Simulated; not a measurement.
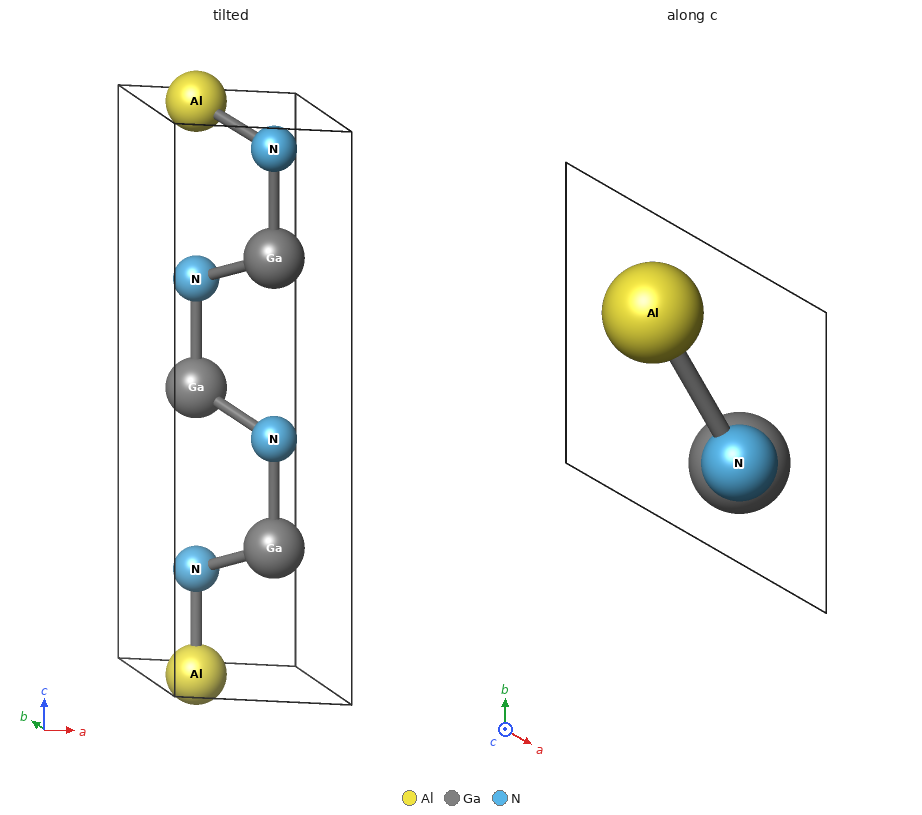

A ball-and-stick rendering, viewed slightly off an axis and along the c axis. The edges of the conventional unit cell are marked.

AlGa3N4, space group P3m1 (No. 156), a = 3.163 Å, b = 3.163 Å, c = 10.278 Å, α = 90.00°, β = 90.00°, γ = 120.00°. The structure comes from a structure type filled with these elements by a generator (whether the compound takes this form wasn't checked). Earlier steps of the study may have refined or changed the cell and positions. A calculation with the program used it as input.

This one geometry was computed with an electronic-structure code (DFT, plane waves, PAW) at five levels of theory: PBE0, PBE, r2SCAN, PBE with spin-orbit coupling and HSE06. It was relaxed beforehand with r2SCAN.

Q: Which level gives the highest pressure at this volume, and what does that say about its equilibrium volume?

A: Highest: PBE (5.8 GPa) and PBE with spin-orbit coupling (5.8 GPa), which points to the largest equilibrium volume. Lowest, with the smallest volume: PBE0 (-0.3 GPa), r2SCAN (0.0 GPa) and HSE06 (-0.2 GPa). Levels within 0.5 GPa of each other can't be told apart.

Q: How does the band gap change with the level of theory?

A: PBE with spin-orbit coupling: a gap of 2.35 eV, direct; PBE: a gap of 2.35 eV, direct; r2SCAN: a gap of 2.80 eV, direct; HSE06: a gap of 3.64 eV, direct; PBE0: a gap of 4.34 eV, direct.

Q: Collect the results in a table.

A:
| level | cutoff (eV) | k-mesh of the run's cell | gap (eV) | pressure (GPa) |
| --- | --- | --- | --- | --- |
| PBE0 | 420 | 6×6×2 | 4.34 | -0.3 |
| PBE | 420 | 12×12×4 | 2.35 | 5.8 |
| r2SCAN | 500 | 12×12×4 | 2.80 | 0.0 |
| PBE with spin-orbit coupling | 420 | 12×12×4 | 2.35 | 5.8 |
| HSE06 | 420 | 6×6×2 | 3.64 | -0.2 |

Gaps are taken on the k-mesh, the band path or extra points of each run.
